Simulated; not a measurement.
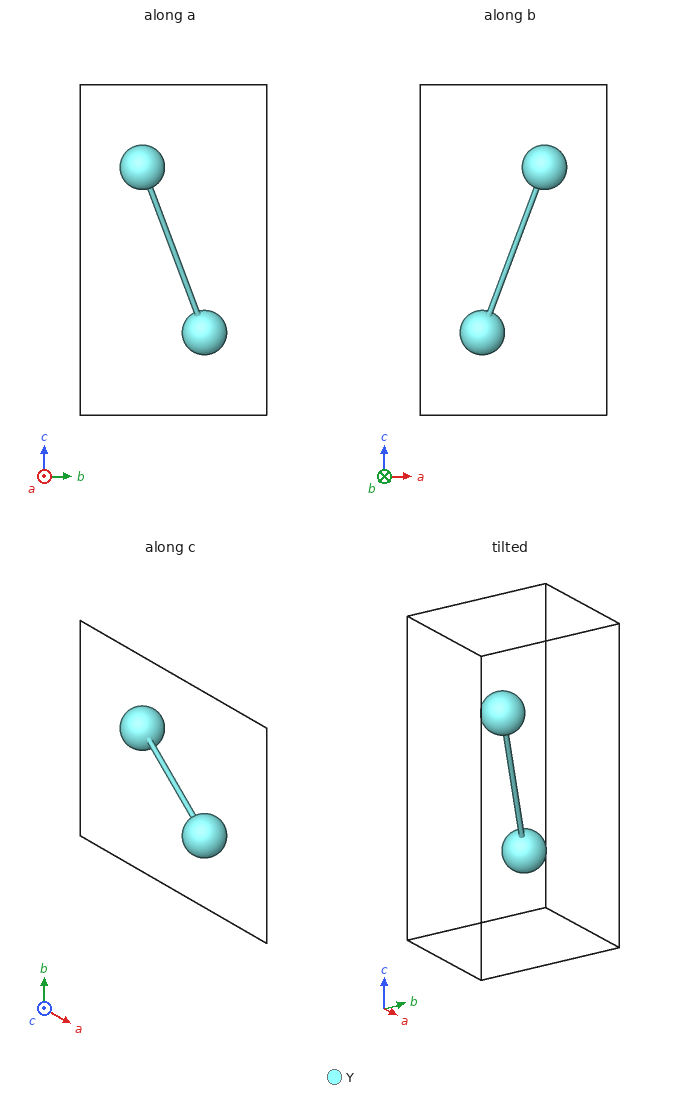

The figure gives a ball-and-stick picture of the atoms, viewed along the a axis, along the b axis, along the c axis and slightly off an axis. The frame is the conventional unit cell; atoms at its boundary are shown with their periodic copies.

Lattice parameters: a = 3.7082 Å, b = 3.7082 Å, c = 5.6948 Å, α = 90.000°, β = 90.000°, γ = 120.000°.

**Write down what is shown as a CIF with its space group and independent sites.**

```cif
data_structure
_symmetry_space_group_name_H-M 'P 63/m m c'
_symmetry_Int_Tables_number 194
_cell_length_a 3.7082
_cell_length_b 3.7082
_cell_length_c 5.6948
_cell_angle_alpha 90.000
_cell_angle_beta 90.000
_cell_angle_gamma 120.000
_cell_volume 67.81
loop_
_atom_site_label
_atom_site_type_symbol
_atom_site_symmetry_multiplicity
_atom_site_Wyckoff_symbol
_atom_site_fract_x
_atom_site_fract_y
_atom_site_fract_z
_atom_site_occupancy
Y1 Y 2 c 0.3333 0.6667 0.2500 1
```

Starting structure: a structure type filled with this element by a generator (whether the element takes this form wasn't checked). The cell was then strained or its atoms displaced on purpose. A calculation with the program used it as input.

Timing: the run behind this (2 atoms in its input) took 11 s on one thread (processor not recorded). The program was a development build.
